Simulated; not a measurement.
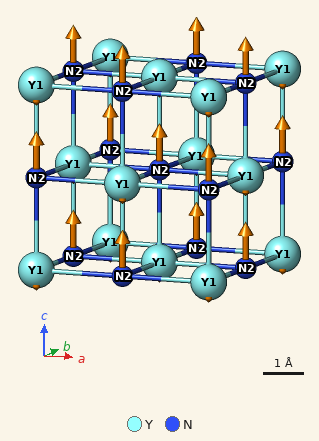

The lowest optical mode of a crystal of YN (a generated structure) at a fixed volume, space group Fm-3m (No. 225), at the zone centre. The orange arrows give the relative displacements of the atoms. Style: ball-and-stick. Shown: the conventional cell (4 times the calculation's cell), slightly off an axis. Lengths and directions refer to the drawn axes.

These are results of an electronic-structure code, DFT LDA, scalar-relativistic, plane waves, PAW, not measurements.

The input:
```yaml
crystal:
  lattice:
    - [0.0, 2.358, 2.358]
    - [2.358, 0.0, 2.358]
    - [2.358, 2.358, 0.0]
  atoms:
    - { symbol: "Y", position: [0.0, 0.0, 0.0] }
    - { symbol: "N", position: [0.5, 0.5, 0.5] }
basis:
  ecutwfc: 420
kpoints:
  mp_grid: { grid: [16, 16, 16] }
hamiltonian:
  xc: lda
scf:
  occupations: { method: fermi_dirac, width: 0.15 }
output:
  eigenvalues: true
phonons:
  method: dfpt
  eigenvectors: true
```

Command:
```bash
dft run input.yaml --threads 1 --pin off --max-ram 1228MiB --backend cpu --events-out ev --progress --plain --runs-dir out
```

The frequencies depend somewhat on the k-mesh and the smearing.

### Is this crystal at a minimum with respect to the drawn distortion?

Yes: this softest mode has a real frequency, and so have all others here. That speaks for this wave vector alone: the rest of the zone isn't judged here. This is the T₁u mode (triply degenerate; one member of the set is drawn) at 256 cm⁻¹, the only optical level, infrared-active by symmetry. The N sublattice moves against the Y sublattice, along c; it stretches short N–Y bonds (2.36 Å); the kinetic energy is shared as N 86 %, Y 14 %. In this calculation the crystal has no gap, so free carriers would screen its infrared response.

Cost: the LDA phonon run behind this took 46 s of wall time on one thread of Arm Neoverse N1, with a peak memory of 0.56 GiB. The host was shared, so the time is rough. The program was a development build.
